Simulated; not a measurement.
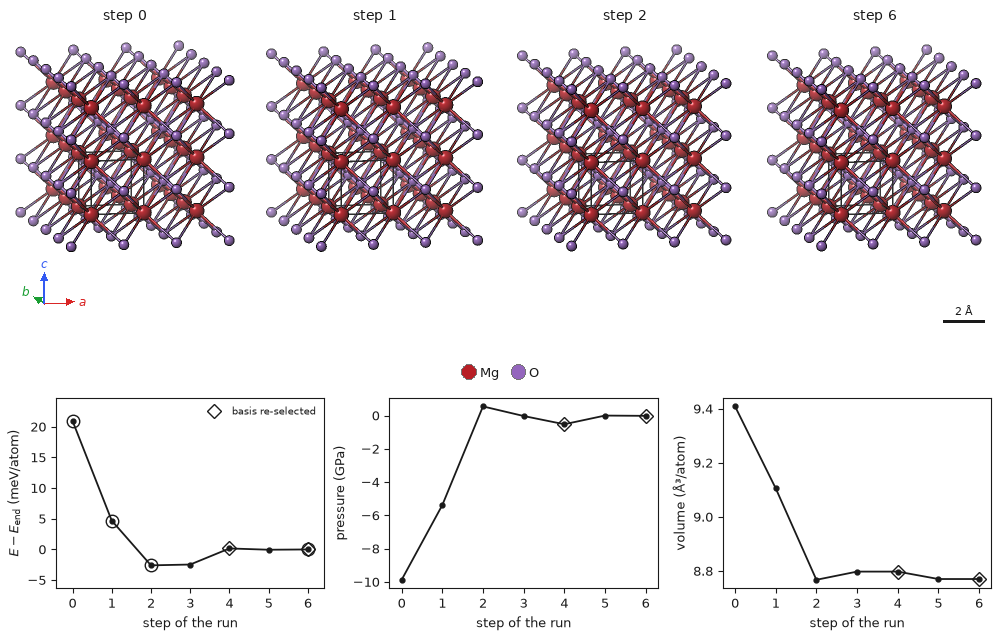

Frames of a relaxation of a crystal of MgO (built on the CsCl type), marked on the history of the run. Style: ball-and-stick. Shown: the cell of the calculation, repeated 2 × 3 × 2 with one cell outlined, slightly off an axis.

Method: DFT, LDA, plane waves, PAW.

Input
```yaml
crystal:
  lattice:
    - [2.6598216231, 0.0, 0.0]
    - [0.0, 2.6598216231, 0.0]
    - [0.0, 0.0, 2.6598216231]
  atoms:
    - { symbol: Mg, position: [0.0, 0.0, 0.0] }
    - { symbol: O, position: [0.5, 0.5, 0.5] }
kpoints:
  mp_grid: { grid: [8, 8, 8] }
hamiltonian:
  xc: lda
scf:
  occupations: { method: fermi_dirac, width: 0.02 }
relax:
  f_tol: 0.005
  cell: {}
```

Run as
```bash
dft run input.yaml --threads 2 --pin off --max-ram 2211MiB --backend cpu --events-out ev --progress --plain --runs-dir out
```

**What happens along the run?**

No atom moves by more than 0.005 Å relative to the cell. Cell: a = b = c 2.660 → 2.598 Å (−2.3 %). Volume −6.8 %. Some distances before and after: Mg1–Mg1 2.660 → 2.598 Å, Mg1–O2 2.303 → 2.250 Å. The space group stays Pm-3m (No. 221). The energy falls by 21.0 meV per atom in 4 accepted moves (6 points after the start). All forces vanish by symmetry, so only the cell relaxes. The pressure goes from −9.87 to −0.02 GPa. At 2 points the geometry stayed and the basis and grid were re-selected for the new cell (energy shift of 2.6 meV per atom at most each time). Cost: 1.6 s on 2 threads of Intel(R) Xeon(R) 6975P-C (Granite Rapids), on a shared host, peak memory 0.32 GiB. Energy changes below include the shifts from bases selected anew. From step 0 to 1: volume −3.2 %, energy −16.3 meV per atom. From step 1 to 2: volume −3.7 %, energy −7.3 meV per atom. From step 2 to 6: energy +2.6 meV per atom.
